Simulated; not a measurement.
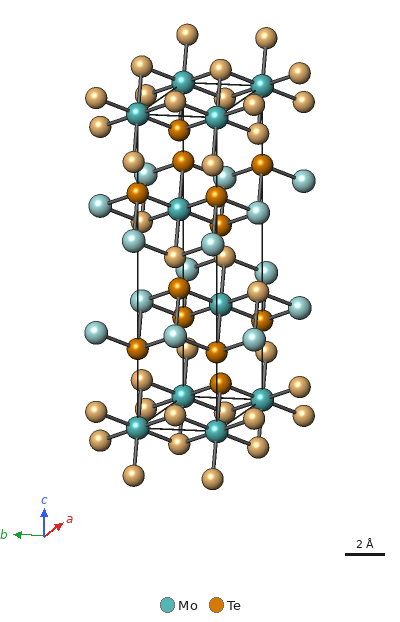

*The structure as given in the input (ball-and-stick view of the cell 3 times as large as that of the calculation, set on its symmetry axes, seen at an oblique angle; neighbours outside the cell are drawn fainter). An atom can appear more than once, as a periodic image.*

## Single-point calculation of MoTe2 (part 1 of 3)

The run: single-point calculation of MoTe2 (R-3m, 3 atoms in the cell). Method and program: DFT LDA+U, scalar-relativistic, plane waves, PAW, Ueff = 3 eV on Mo atom 1 d, spin-polarised.

The structure was built on a prototype by a generator; it need not be a known phase. It belongs to a series of runs on one base structure; here: random orbitals: random, high filling. Figures and captions count atoms from 1; the log counts them from 0 in places.

## The program's output
```
Warning: crystal.symmetry: narrowed to the stabiliser of the occupation matrices — unitary ops 12 → 2; lowered by the specified shell (site 0, l: d); largest admitted image defect 4.4e-16, smallest excluded 4.3e-1 — at a splitting's scale: the group the occupation matrices' own texture admits
basis.fft_grid_basis auto: the FFT boxes are laid along the combinations [[1, -1, 0], [0, 1, 0], [0, -1, 1]] of the cell's own vectors, 4.143, 6.705 and 4.143 Å long. The dense box has 30×45×30 points. Along the cell's own vectors, as sized, it would have 45×45×45, 2.25 times as many. Of the 12 symmetry operations that the crystal satisfies within crystal.symmetry.tolerance (time reversal apart; of a slab, those that keep its plane) the dense box along the cell's own vectors carries 12, and the one as laid loses 8 of those. basis.fft_grid_basis: typed keeps the cell's own vectors: state it where this run's energies or levels are differenced outside the engine with another run's, or held beside a run that keeps those vectors. Those combinations have planes normal to reciprocal vector 3, as the cell's own vectors have. Each planar average written beside output.write_density, output.write_potential has a row for each plane of the box: 30. The volumetric files lie along those combinations, not along the cell's own vectors: a cube or XSF file states them, and fields.json those of NumPy files.
Mo: projections on atomic orbitals take those of the free atom [Ar 3d10] 4s2 4p6 4d5 5s1, of charge +0.00 (hamiltonian.pseudopotentials.projection_atoms); the dataset's partial waves leave at most 6.0e-6 of an orbital's norm unspanned inside its sphere
Te: projections on atomic orbitals take those of the free atom [Kr] 4d10 5s2 5p4, of charge +0.00 (hamiltonian.pseudopotentials.projection_atoms); the dataset's partial waves leave at most 7.8e-6 of an orbital's norm unspanned inside its sphere
Engine: dft, aarch64-unknown-linux-gnu
Pseudopotentials: kind: paw
Pseudopotential: Mo, paw, valence charge 14, recommended cutoff 420 eV (normal), Mo.paw
Pseudopotential: Te, paw, valence charge 16, recommended cutoff 420 eV (normal), Te.paw
Functional definition: SPW92
  exchange = slater_x
  correlation = pw_c
Crystal: 3 atoms, lattice volume = 93.121 Å³
Basis set: ecut = 420 eV, 1809 PW (Γ), FFT grids on a1−a2, a2, −a2+a3
Bands: 29, of which v1, the nominal top of the filled ones, is band 23 counted from 1 (22 counted from 0)
Symmetry: 2 space group operations
k-points: 63 of 125
Non-local potential: Mo, projectors of the file, l = 0: 3, l = 1: 2, l = 2: 2, l = 3: 1
Non-local potential: Te, projectors of the file, l = 0: 2, l = 1: 2, l = 2: 2, l = 3: 2
PAW form: soft (Blöchl's): semilocal exchange-correlation on the pseudo side does not see the compensation charge
PAW frozen core: Mo, regenerated for the run's functional, and the local potential with it (the file was generated under x = pbe(κ = 0.804, μ = 0.2195149727645171), c = pbe(β = 0.06672455060314922))
PAW frozen core: Te, regenerated for the run's functional, and the local potential with it (the file was generated under x = pbe(κ = 0.804, μ = 0.2195149727645171), c = pbe(β = 0.06672455060314922))
PAW one-centre angular grid: Mo, 590 points (default); XC on 64 Gauss nodes
PAW one-centre angular grid: Te, 590 points (default); XC on 64 Gauss nodes
Initial density: superposition of atomic densities (chi_scale 0.1, normalization cell)
Starting moments: Σ|m| = 2 μB on 1 of 3 sites
Initial wavefunctions: pseudopotential atomic-orbital guess
Functional: x = slater, c = lda
```

Run time: the run behind this (3 atoms in its input) needed 38 s of wall time on 2 threads of Arm Neoverse V2, with a peak memory of 0.62 GiB. The command was `dft run input.yaml --threads 2 --pin off --max-ram 3072MiB --backend cpu --events-out ev --progress --plain --runs-dir out`. The host was shared, and the program was a development build.
